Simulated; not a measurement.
System: SiO₂, space group I4mm, 12 atoms in the cell.

Space group I4mm (No. 107). a = 8.852 Å, b = 8.852 Å, c = 5.087 Å, α = 90.00°, β = 90.00°, γ = 90.00°
| atom | site | symmetry | x | y | z |
| --- | --- | --- | --- | --- | --- |
| Si | 8c | ..m | 0.1777 | 0.1777 | 0.4991 |
| O | 8c | ..m | 0.2791 | 0.2791 | 0.3004 |
| O | 8d | .m. | 0.7131 | 0.5000 | 0.9484 |

Level of theory: DFT r2SCAN, scalar-relativistic, plane waves, PAW, no spin polarisation, 6×6×6 k mesh, 500 eV cutoff.

What will the band structure look like? The path is Γ–X–M–Γ–Z|Z0–M|X–P–N–Γ.

The material is gapped. The gap along this path is 6.17 eV, from the valence-band top between Γ and Z to the conduction-band bottom at Γ; the smallest direct gap, at Γ, is only slightly larger at 6.22 eV. The top valence band spans 0.3 eV and the lowest conduction band 2.6 eV; the flat valence band points to heavy, poorly mobile holes. The direct gaps are 8.52 eV at M, 7.66 eV at X and 8.52 eV at N.

The structure is an invented one, so it need not be a known or stable phase.

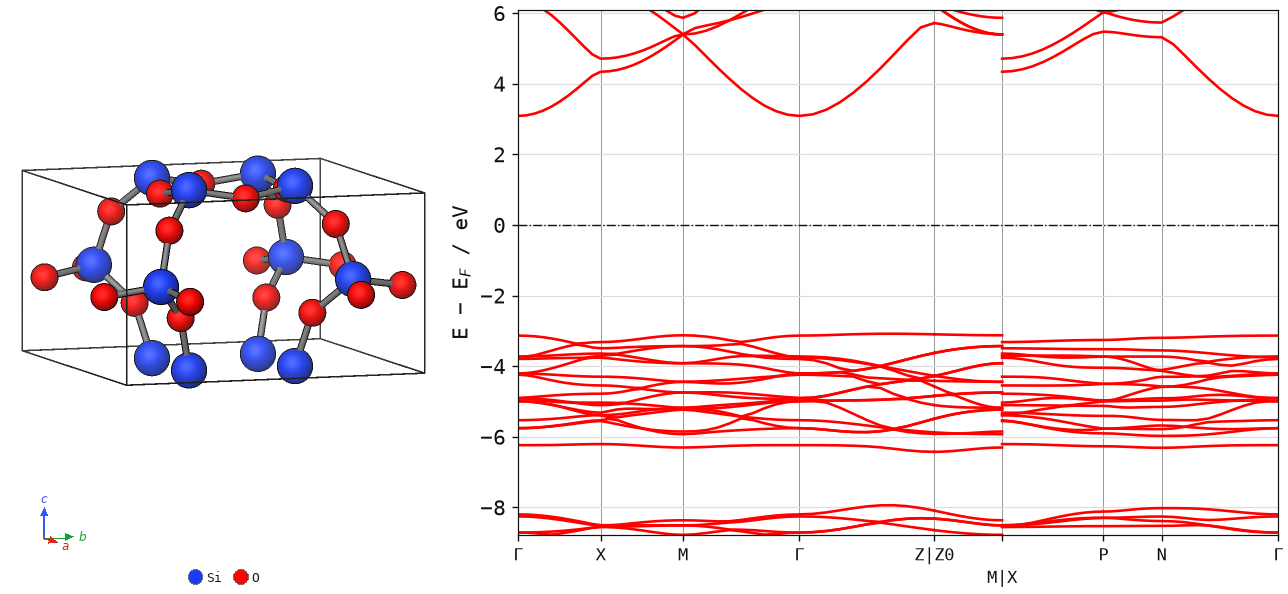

Band structure, beside the structure. Energies are counted from the Fermi level.

The r2SCAN single point behind this (12 atoms in its input) took 4.3 min of wall time on one thread of Intel Xeon Platinum 8259CL (Skylake/Cascade Lake), with a peak memory of 1.4 GiB. Launch command: `dft run input.yaml --threads 1 --pin off --max-ram 2560MiB --backend cpu --events-out ev --progress --plain --runs-dir out`. The host was shared, and the program was a development build.
